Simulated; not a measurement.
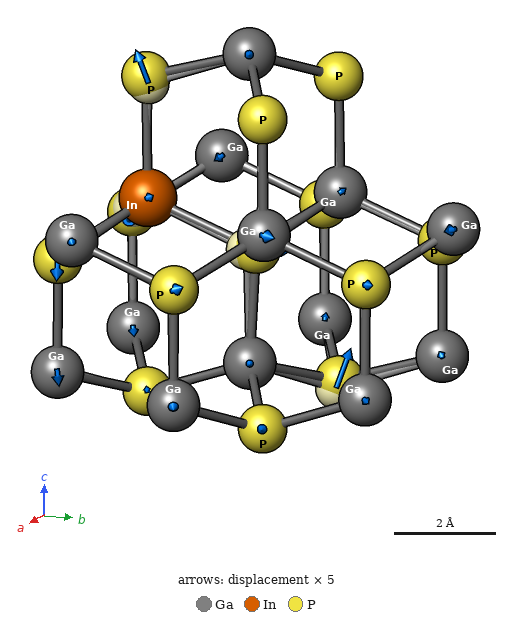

This is a relaxation of a crystal of Ga$_{45}$In$_{3}$P$_{48}$ (a generated structure, set up in P1). The starting structure is drawn faded, the final one solid; blue arrows show the displacements, magnified 5 times.

Style: ball-and-stick. Shown: the atoms within 5.0 Å of the atom that moves most (axes of the cell of the calculation (origin shifted)), slightly off an axis.

Theory: DFT, PBEsol, PAW, plane waves. Settings: plane-wave cutoff 420 eV; k-point mesh 1 × 1 × 1; mesh shifted by (0.25, 0.25, 0.25); no spin polarisation; cell relaxed at fixed alpha, beta, gamma; force threshold 0.03 eV/Å; at most 80 steps.

**Atoms of which element are displaced furthest, and by how much?**

Phosphorus: up to 0.19 Å, against 0.08 Å for gallium.

**What happened in the run?**

Over 4 geometry steps the energy falls by 2.244 eV per cell of the calculation. The largest force component goes from 2.5 to 0.011 eV/Å. The pressure goes from 0.49 to 0.00 GPa. The largest move relative to the cell is that of a P atom, 0.19 Å along +b. By element the largest moves are P 0.19 Å, Ga 0.08 Å, In 0.06 Å. The drawn cell changes at constant volume: a 11.557 → 11.547 Å (−0.1 %), b 13.345 → 13.349 Å (0.0 %), c 12.691 → 12.705 Å (+0.1 %). Some distances before and after: In–P 2.306 → 2.502 Å, In–P 2.347 → 2.497 Å, In–P 2.382 → 2.503 Å, Ga–P 2.438 → 2.348 Å. Bond angles that change, for instance: P–Ga–P 112.6° → 105.1°, Ga–P–In 111.5° → 106.1°, Ga–P–Ga 107.9° → 112.9°. The space group stays P1 (No. 1). The run took 13 s on 1 × NVIDIA GB300 Max-Q with 8 threads of Arm Neoverse-V2, peak memory 2.5 GiB.
